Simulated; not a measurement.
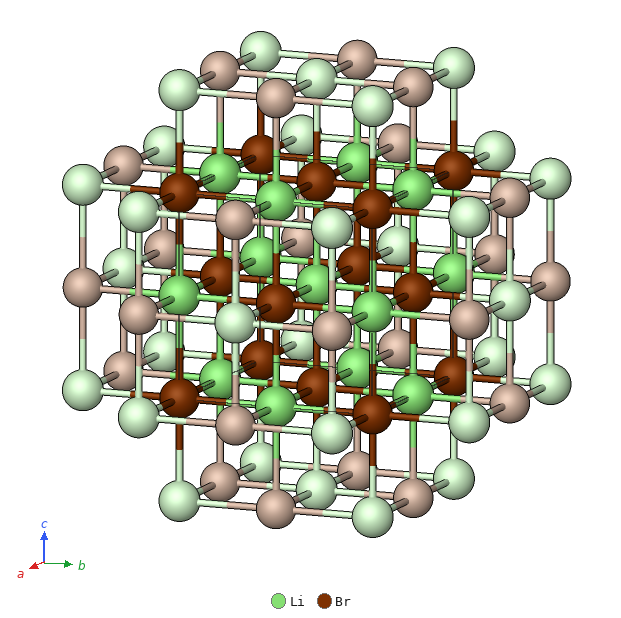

The image is a ball-and-stick drawing of a crystal, viewed slightly off an axis. Lines trace the edges of the conventional unit cell. Bonds that leave the box are completed with the atoms at their other ends, in fainter colours.

LiBr, rock salt (NaCl type), space group Fm-3m (No. 225), a = 5.511 Å, b = 5.511 Å, c = 5.511 Å, α = 90.00°, β = 90.00°, γ = 90.00°. The cell started as a structure type filled with these elements by a generator (whether the compound takes this form wasn't checked). Earlier steps of the study may have refined or changed the cell and positions. It went into a calculation with the program.

This one geometry was computed with an electronic-structure code (DFT, plane waves, PAW) at three levels of theory: r2SCAN, PBE and HSE06.

### How does the band gap change with the level of theory?

PBE: a gap of 4.91 eV, direct; r2SCAN: a gap of 5.79 eV, direct; HSE06: a gap of 6.13 eV, direct.

### Collect the results in a table.

| level | cutoff (eV) | k-mesh of the run's cell | gap (eV) | pressure (GPa) |
| --- | --- | --- | --- | --- |
| r2SCAN | 500 | 8×8×8 | 5.79 | -0.5 |
| PBE | 420 | 8×8×8 | 4.91 | 0.0 |
| HSE06 | 420 | 6×6×6 | 6.13 | -0.5 |

Gaps are taken on the k-mesh or band path of each run.

Wall times with 2 atoms in the input: PBE single point, 23 s; r2SCAN single point, 40 s; HSE06 single point, 6.8 min. They ran on one thread of Arm Neoverse V1. The times give a sense of scale, and aren't a controlled comparison. The hosts were shared, and the program was a development build.
